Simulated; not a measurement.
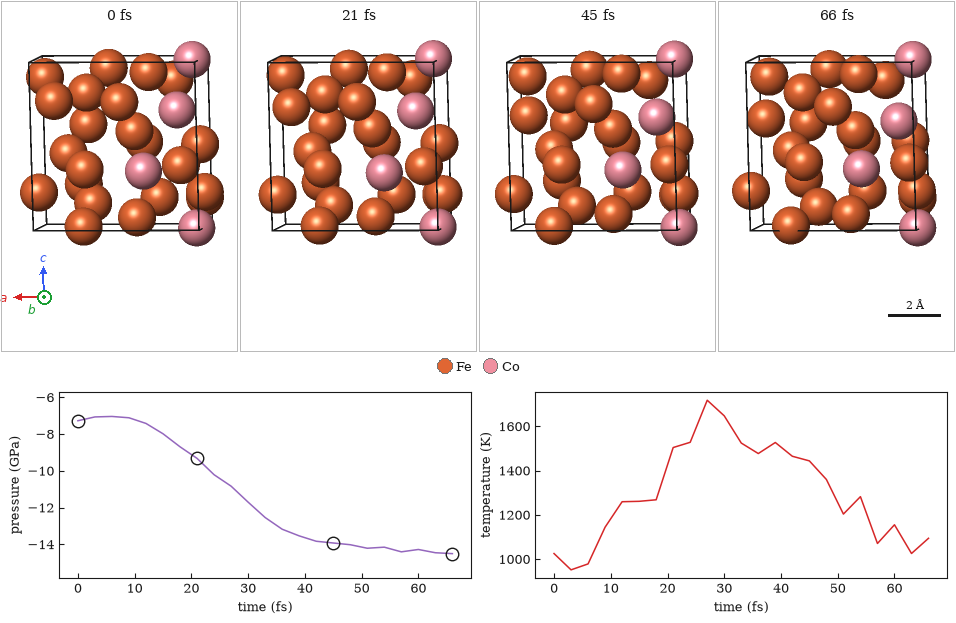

A Born-Oppenheimer molecular dynamics run of an amorphous cell of composition Fe₇Co (24 atoms in the cell), 66 fs long. It starts from the last geometry of an earlier run, with fresh velocities. Frames and the history of the run. Style: spheres-only. Shown: the simulation cell, from a free direction.

These are results of DFT PBEsol, scalar-relativistic, plane waves, PAW, not measurements. Settings: plane-wave cutoff 420 eV; k-point mesh 1 × 1 × 1; Fermi-Dirac smearing 0.0922 eV; volume 1.04 times that of the reference cell; set temperature 1070 K; time step 3 fs.

Q: What happens in this trajectory?

A: The mean temperature in the second half is 1303 K (standard deviation 179 K). The temperature is still falling (1456 K in the second quarter, 1126 K in the last), so the run isn't equilibrated. The potential energy in the second half lies on average 115 meV per atom below the first frame. The mean pressure there is −13.9 GPa. In the second half of the run the atoms are, in the root-mean-square, this far from where they began (common drift taken out): Fe 0.31 Å, Co 0.27 Å. The run lasts only 66 fs, too short to tell vibration from diffusion.

Limits of the set-up: the k-point mesh may be coarse for a cell with partly filled bands; the periodic images lie only 6.3 Å apart, so the values are limited by the cell's size; an element that often carries a moment was run without spin polarisation.

The run took 5.9 min on 2 threads of AMD EPYC (Zen 3), on a shared host, peak memory 0.69 GiB.
